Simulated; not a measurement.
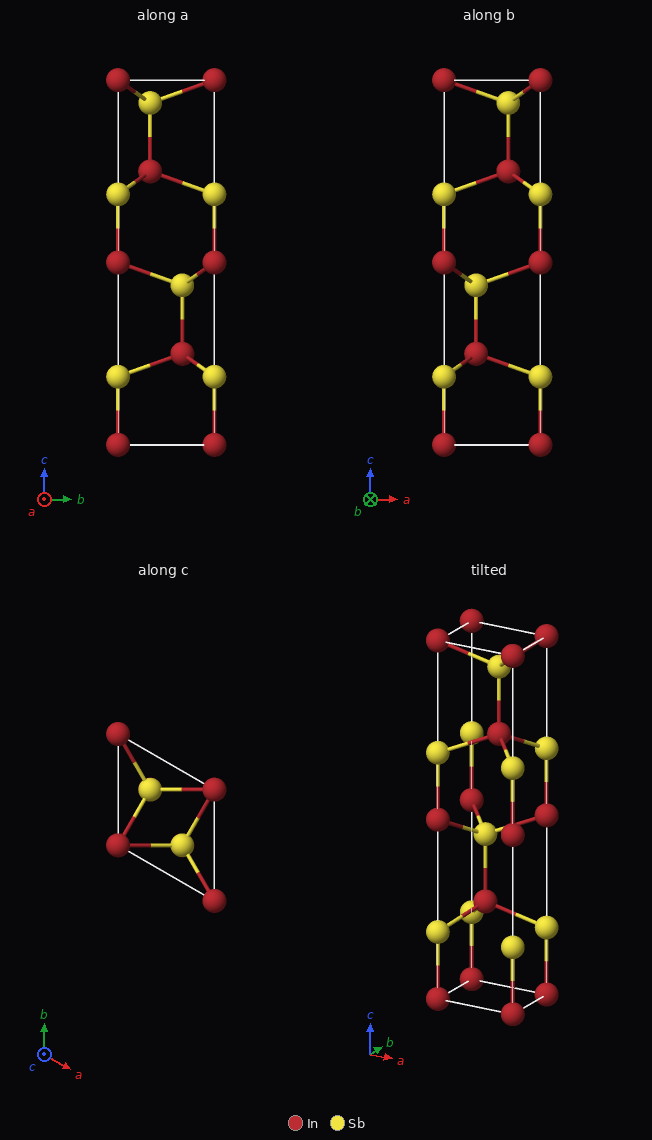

This ball-and-stick model is shown along the a axis, along the b axis, along the c axis and slightly off an axis. One conventional unit cell is framed, with atoms on its boundary repeated.

Lattice parameters: a = 4.6308 Å, b = 4.6308 Å, c = 15.1788 Å, α = 90.000°, β = 90.000°, γ = 120.000°.

**Express the structure as a CIF with its space group and independent sites, with free fractional coordinates to two decimals.**

```cif
data_structure
_symmetry_space_group_name_H-M 'P 63 m c'
_symmetry_Int_Tables_number 186
_cell_length_a 4.6308
_cell_length_b 4.6308
_cell_length_c 15.1788
_cell_angle_alpha 90.000
_cell_angle_beta 90.000
_cell_angle_gamma 120.000
_cell_volume 281.88
loop_
_atom_site_label
_atom_site_type_symbol
_atom_site_symmetry_multiplicity
_atom_site_Wyckoff_symbol
_atom_site_fract_x
_atom_site_fract_y
_atom_site_fract_z
_atom_site_occupancy
In1 In 2 a 0.00 0.00 0.00 1
In2 In 2 b 0.3333 0.6667 0.25 1
Sb1 Sb 2 a 0.00 0.00 0.19 1
Sb2 Sb 2 b 0.3333 0.6667 0.44 1
```

The starting point was a structure type filled with these elements by a generator (whether the compound takes this form wasn't checked). The geometry was optimised with DFT, r2SCAN, plane waves, PAW.

Timing: the r2SCAN relaxation behind this (8 atoms in its input) took 68 s of wall time on 2 threads of AMD EPYC 7R13 (Zen 3), with a peak memory of 1.4 GiB. Launch command: `dft run input.yaml --threads 2 --pin off --max-ram 20275MiB --backend cpu --events-out ev --progress --plain --runs-dir out`. The host was shared, and the program was a development build.
